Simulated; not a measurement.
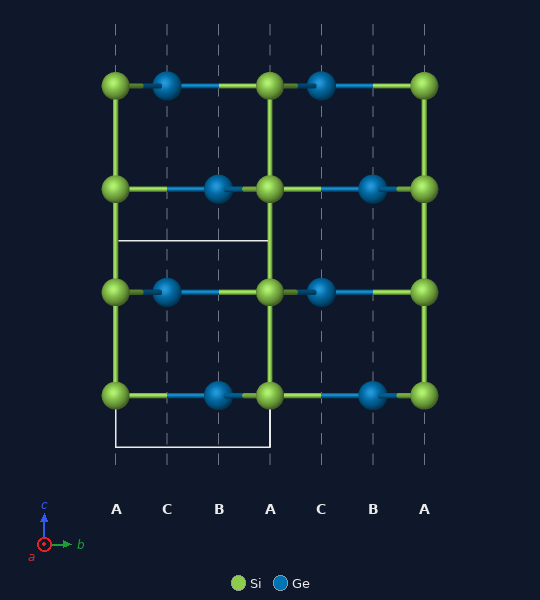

Projection along an edge of the hexagonal mesh, stacking direction c upwards. The dashed lines mark the three columns A (0, 0), B (1/3, 2/3) and C (2/3, 1/3). The sequence starts with the first layer at or above the cell's origin.

The compound is SiGe, taken as coordinates from a relaxation with the program, DFT PBE, scalar-relativistic, plane waves, PAW; the starting structure was generated, so it need not be a known form of this composition.

Question: List the layers of one repeat.

Answer: Si(A)+Ge(B) – Si(A)+Ge(C) (two layers in 4.97 Å).

Heights of the layers:

| layer | atoms (column) | height (Å) | to next (Å) |
| --- | --- | --- | --- |
| 1 | Si(A)+Ge(B) | 1.24 | 2.49 |
| 2 | Si(A)+Ge(C) | 3.73 | 2.49 |

The PBE cell relaxation behind this (4 atoms in its input) took 44 s of wall time on one thread of Arm Neoverse V2, with a peak memory of 0.45 GiB. The host was shared, so the time is rough. The program was a development build.
